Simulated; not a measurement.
LiFeCl4

The calculation's input:

```
crystal:
  lattice:
    - [3.9955195605, -4.5950880084, 0.0]
    - [3.9955195605, 4.5950880084, 0.0]
    - [0.0, 0.0, 3.6407632901]
  atoms:
    - { symbol: Li, position: [0.5, 0.5, 0.5] }
    - { symbol: Fe, position: [0.0, 0.0, 0.0], spin: 4.2 }
    - { symbol: Cl, position: [0.179041358, 0.820958642, 0.5], spin: 0.25 }
    - { symbol: Cl, position: [0.820958642, 0.179041358, 0.5], spin: 0.25 }
    - { symbol: Cl, position: [0.2926782437, 0.2926782437, 0.0], spin: 0.16 }
    - { symbol: Cl, position: [0.7073217563, 0.7073217563, 0.0], spin: 0.16 }
basis:
  ecutwfc: 420
kpoints:
  mp_grid: { grid: [6, 6, 10] }
hamiltonian:
  xc: pbe
scf:
  occupations: { method: gaussian, width: 0.01 }
output:
  forces: true
  stress: true
  eigenvalues: true
  populations: true
  write_density: true
  write_potential: true
  elf: true
  volumetric_format: npy
magnetization:
  spin_polarized: true
relax:
  adjacent_minimum: "off"
  f_tol: 0.01
  max_steps: 80
  cell: { stress_tol: 0.05 }
```

Launched as:

```sh
dft run input.yaml --threads 1 --pin off --max-ram 2560MiB --backend cpu --events-out ev --progress --plain --runs-dir out
```

Below, planes, directions and counts refer to the conventional cell (a = 8.06 Å, b = 9.63 Å, c = 3.58 Å, α = 90.00°, β = 90.00°, γ = 90.00°).

The fields are those of the run's last geometry, not of the input's.

Space group Cmmm; a generated structure, not necessarily the stable one; spin-polarised.

Computed with DFT PBE, scalar-relativistic, plane waves, PAW.

Core electrons are frozen (PAW), and the valence fields are smoothed inside the atomic spheres.

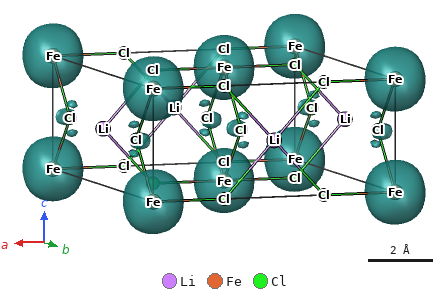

Figure 1. Isosurface of the spin density (up minus down) at +0.1 e/Å³ (teal), seen at an oblique angle. Sticks mark near contacts.

Q: Where is the spin, and how is it ordered?

A: The spin density sits on Fe: +3.8 μB (×2) in one cell of 12 atoms, with smaller moments on other sites: Cl (up to +0.24 μB): parallel moments, as they must be, since the calculation's own cell holds one magnetic site. The cell of the calculation (6 atoms) carries 5.0 μB of net spin moment.

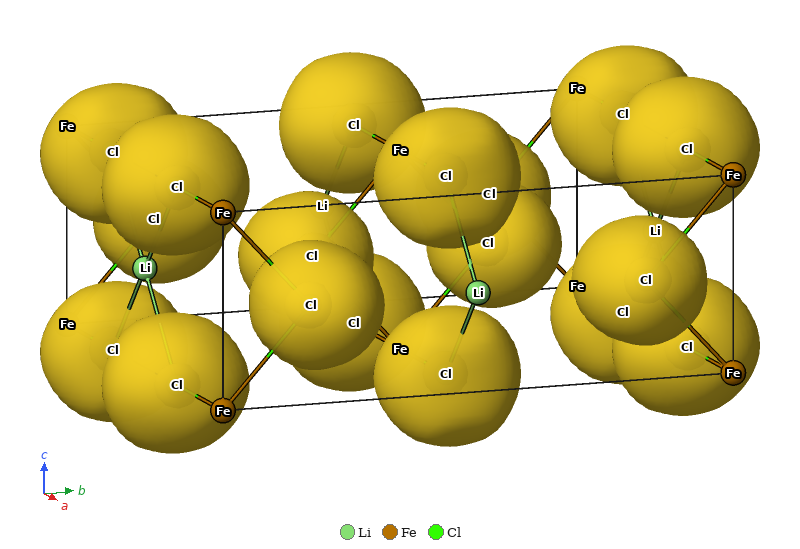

Figure 2. Isosurface of the electron localisation function at 0.7 (yellow), seen slightly off an axis. Core shells and regions of very low density are left out. Sticks mark near contacts.

Q: Where are the electrons localised?

A: The surface consists of eight regions wrapped around Cl (the valence shell of each), counted in one cell of 12 atoms. Regions shared between cells count once. Profiles from the grid: Fe–Cl (2.37 Å): the ELF peaks at about 0.85 in the valence shell of Cl, 0.8 Å from its nucleus, and is about 0.40 at the midpoint. Li–Cl (2.44 Å): the ELF peaks at about 0.90 in the valence shell of Cl, 0.8 Å from its nucleus, and falls to about 0 next to Li; an ionic contact with no shared pair.

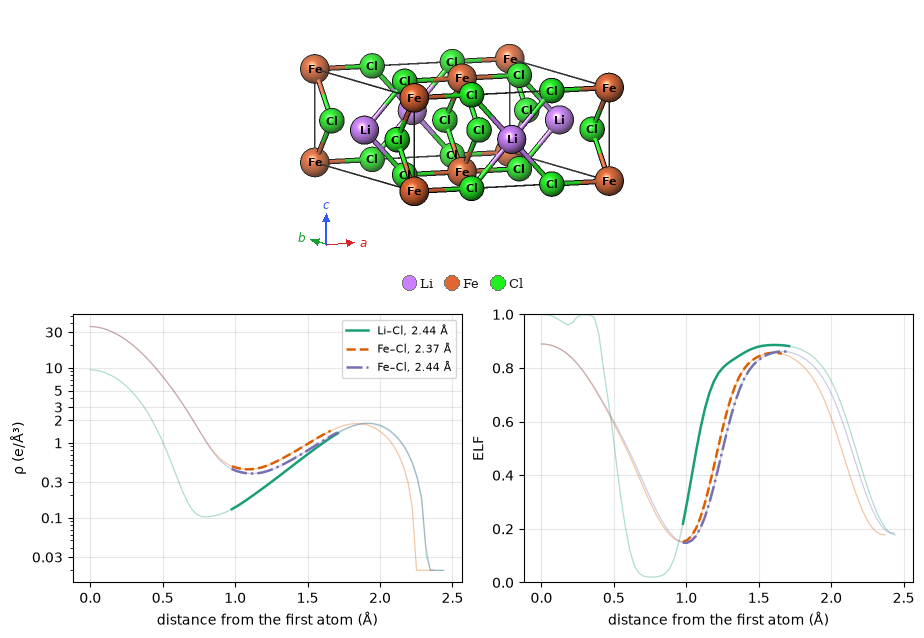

Figure 3. Valence electron density and electron localisation function along straight lines between neighbouring atoms. Thin, pale parts lie inside the atomic spheres. The structure is drawn too.

Q: What can be read from the curves?

A: Li–Cl (2.44 Å): the density is about 0.27 e/Å³ at the midpoint; the ELF peaks at about 0.90 in the valence shell of Cl, 0.8 Å from its nucleus, and falls to about 0 next to Li (a closed-shell, largely ionic contact).
Fe–Cl (2.37 Å): ρ at the midpoint is about 0.47 e/Å³; the ELF peaks at about 0.85 in the valence shell of Cl, 0.8 Å from its nucleus, and is about 0.40 at the midpoint.
Fe–Cl (2.44 Å): ρ at the midpoint is about 0.42 e/Å³; the ELF peaks at about 0.85 in the valence shell of Cl, 0.8 Å from its nucleus, and is about 0.40 at the midpoint.

Run time: the PBE cell relaxation behind this (6 atoms in its input) needed 1.8 min (wall time) on one thread of AMD EPYC 9R45 (Zen 5), with a peak memory of 0.81 GiB. The host was shared, and the program was a development build.
